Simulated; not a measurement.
```yaml
crystal:
  lattice:
    - [5.45080, 0.00000, 0.00000]
    - [0.00000, 0.00000, -5.45080]
    - [0.00000, 5.45080, 0.00000]
  atoms:
    - { symbol: Ga, position: [0.50000, 0.50000, 0.00000] }
    - { symbol: Ga, position: [0.00000, 0.50000, 0.50000] }
    - { symbol: Ga, position: [0.00000, 0.00000, 0.00000] }
    - { symbol: Ga, position: [0.50000, 0.00000, 0.50000] }
    - { symbol: P, position: [0.25000, 0.75000, 0.25000] }
    - { symbol: P, position: [0.75000, 0.75000, 0.75000] }
    - { symbol: P, position: [0.75000, 0.25000, 0.25000] }
    - { symbol: P, position: [0.25000, 0.25000, 0.75000] }
```

Space group F-43m; started from the zincblende prototype, which need not be the ambient phase; computed pressure about 2 GPa in this cell.

The calculation used DFT, PBE, plane waves, PAW.

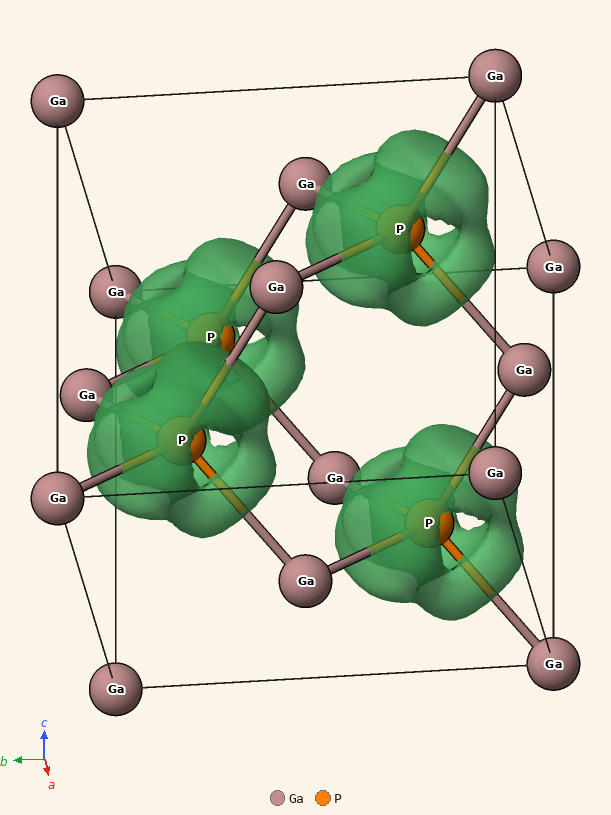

GaP. Isosurface of the ELF at 0.75 (green), seen at an oblique angle. Core shells and regions of very low density are left out. Sticks mark near contacts.

In a PAW calculation such maps are meaningful between the atoms, not at the nuclei.

Describe the localisation domains.

Answer. The surface consists of four regions on P in which the atom's valence shell and bonds are merged, counted in one cell of 8 atoms. Any copies at cell faces, edges or corners count once.

Values along the shortest contacts:
Ga–P (2.36 Å): the ELF peaks at about 0.90 in the valence shell of P, 0.9 Å from its nucleus, and is about 0.75 at the midpoint.

The PBE single point behind this (2 atoms in its input) took 1 s of wall time on 2 threads of AMD EPYC 7R13 (Zen 3), with a peak memory of 0.45 GiB. Command: `dft run input.yaml --threads 2 --pin off --max-ram 29491MiB --backend cpu --events-out ev --progress --plain --runs-dir out`. The host was shared with other jobs. The program was a development build.
